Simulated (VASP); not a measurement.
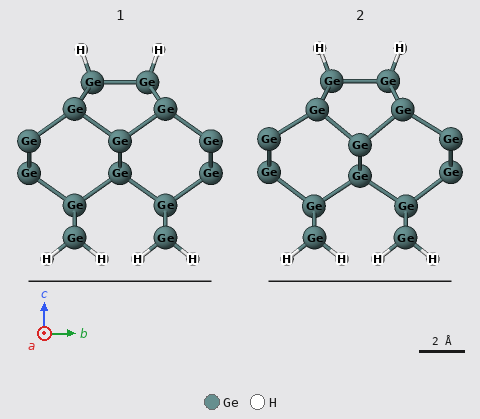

Two geometries of a slab of composition Ge₂H, drawn at one scale. One is the start of a relaxation, the other its converged end. Style: ball-and-stick. Shown: the cell of the calculation, outlined in the plane, without the vacuum (origin shifted), along the a axis.

Theory: Kohn-Sham DFT of a periodic cell, PBE, VASP PAW PBE potentials, minimal (VASP 6.6.1). (plane-wave cutoff 300 eV; k-point mesh 4 × 4 × 1; occupations gaussian; smearing width 0.03 eV; no spin polarisation)

Which of the two is the end point?

Answer. Structure 2 is the relaxed one. The run lets the atoms move in a fixed cell. 12 atoms are held fixed. After 26 geometry steps the energy has fallen by 0.399 eV per cell of the calculation. Largest force component left free by the constraints: 0.79 eV/Å at the start, 0.0045 eV/Å at the end. The largest moves, 0.17 Å, are those of Ge atoms. Largest moves by element: Ge 0.17 Å, H 0.10 Å. The lattice vectors keep their values. Among the contacts that change: Ge–Ge 2.460 → 2.535 Å, Ge–Ge 2.495 → 2.530 Å, Ge–Ge 2.495 → 2.465 Å, Ge–H 1.553 → 1.568 Å. Among the angles between lasting bonds that change: Ge–Ge–Ge 109.5° → 100.8°, Ge–Ge–Ge 109.5° → 117.2°, Ge–Ge–Ge 90.6° → 97.3°.

Cost: the PBE relaxation behind this (36 atoms in its input) took 44 min on 4 MPI ranks of AMD EPYC 9R45 (Zen 5). The command was `mpirun -np 4 vasp_std > vasp.out`. The host was shared with other jobs, which can slow a run.
